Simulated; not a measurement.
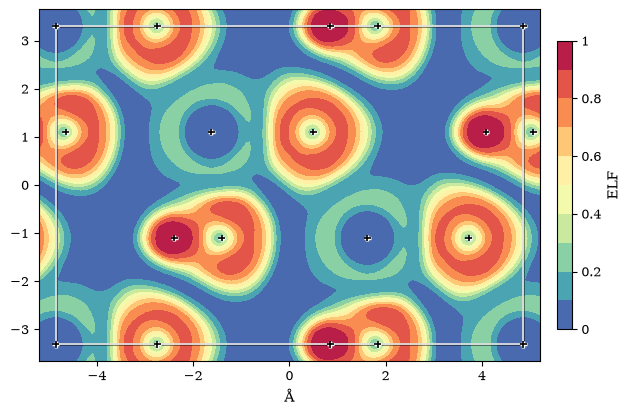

The electron localisation function on a plane through atoms (crosses mark nuclei in the plane).

All numbers below come from an electronic-structure code, DFT, PBEsol, plane waves, PAW.

Candidates:
A. H4BrN, a = 2.89 Å, b = 2.89 Å, c = 5.83 Å, α = 90.00°, β = 90.00°, γ = 90.00°. Space group P4/mmm; a cell that goes back to a database of computed crystals (as listed there, or changed since), not necessarily the ambient phase; started from the Mg4SiGe-123 prototype, which need not be the ambient phase.
B. WS2, a = 3.16 Å, b = 3.16 Å, c = 6.13 Å, α = 90.00°, β = 90.00°, γ = 120.00°. Space group P-3m1; a cell that goes back to a database of computed crystals (as listed there, or changed since), not necessarily the ambient phase; started from the ZrS2-164 prototype, which need not be the ambient phase.
C. InHO2, a = 3.82 Å, b = 3.82 Å, c = 9.72 Å, α = 90.00°, β = 90.00°, γ = 120.00°. Space group R3m; a cell that goes back to a database of computed crystals (as listed there, or changed since), not necessarily the ambient phase; started from the InAgSe2-160 prototype, which need not be the ambient phase.

Question: Which candidate gave the map?

Answer: Candidate C: InHO2 on the (110) plane of the conventional cell, which holds In, H and O. O–H (0.99 Å): the ELF climbs to about 1 towards the hydrogen, as it does in any bond to H (an ordinary covalent bond to hydrogen). In–O (2.11 Å): the ELF peaks at about 0.80 in the valence shell of O, 0.6 Å from its nucleus, and is about 0.20 at the midpoint; no localised pair shows between them.

Time and hardware: 3 timed runs behind this (PBEsol relaxation; inputs of 3 to 6 atoms) took 23 to 94 s of wall time each, on 2 threads of Intel Xeon at 2.5 GHz (Skylake/Cascade Lake) or Intel Xeon at 2.7 GHz. Launch command: `dft run input.yaml --threads 2 --pin off --max-ram 2211MiB --backend cpu --events-out ev --progress --plain --runs-dir out`. The hosts were shared with other jobs. The program was a development build.
